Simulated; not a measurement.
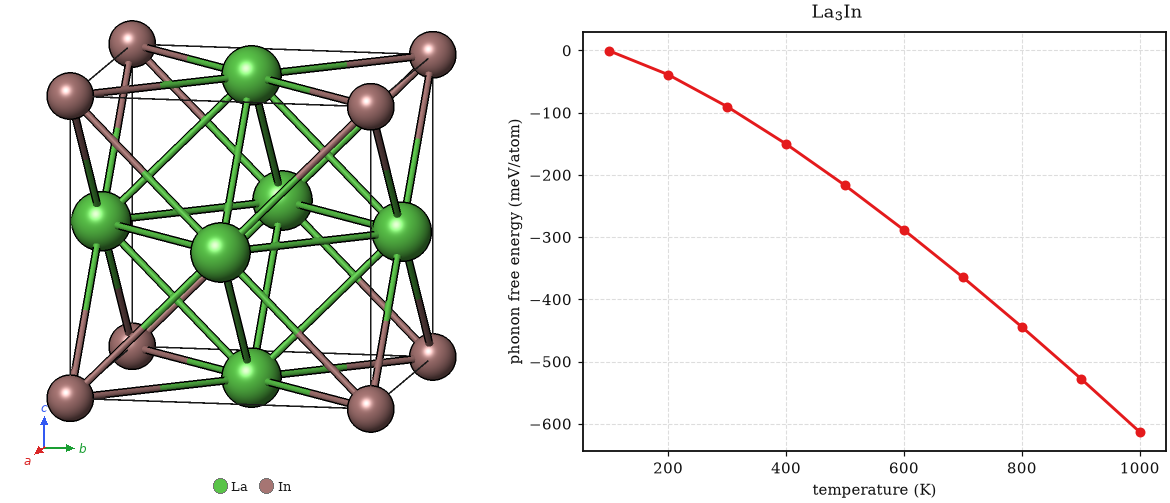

Plotted: phonon free energy against temperature for La₃In, space group Pm-3m (No. 221) (cell built by us, not taken from a database). The conventional cell is drawn beside the plot.

The given structure:
```
La In
1.0
     4.96688    0.00000    0.00000
     0.00000    4.96688    0.00000
     0.00000    0.00000    4.96688
La In
3 1
Direct
  0.00000 0.50000 0.50000
  0.50000 0.50000 0.00000
  0.50000 0.00000 0.50000
  0.00000 0.00000 0.00000
```

Computed with an electronic-structure code: plane-wave density functional theory, PAW datasets, Gaussian smearing 0.15 eV: harmonic lattice thermodynamics at fixed volume from displacements in the supercell given; kB is Boltzmann's constant. Level: PBEsol, no spin polarisation.

```
            setting      value
            PAW set     soft_2
        wave cutoff     420 eV
k mesh of unit cell      8×8×8
          supercell  (2, 2, 2)
```

From this curve and the settings, what does the calculation give for the phonon entropy and phonon heat capacity at the same points?

The phonon entropy rises from 3.342 kB/atom at temperature 100 K to 10.120 kB/atom at 1000 K. The phonon heat capacity rises from 2.747 kB/atom at temperature 100 K to 2.997 kB/atom at 1000 K.

```csv
temperature (K),phonon entropy (kB/atom),phonon heat capacity (kB/atom)
100,3.342,2.747
200,5.324,2.933
300,6.522,2.970
400,7.378,2.983
500,8.044,2.989
600,8.590,2.992
700,9.051,2.994
800,9.451,2.995
900,9.804,2.996
1000,10.120,2.997
```

Note: a metal or a gap under 0.1 eV, low and unstable modes depend on mesh and smearing.

The PBEsol phonon run behind this took 10 min on 4 threads of Arm Neoverse N1, with a peak memory of 6.2 GiB. Command: `dft run input.yaml --threads 4 --pin off --max-ram 8192MiB --backend cpu --events-out ev --progress --plain --runs-dir out`. The host was shared, so the time is rough. The program was a development build.
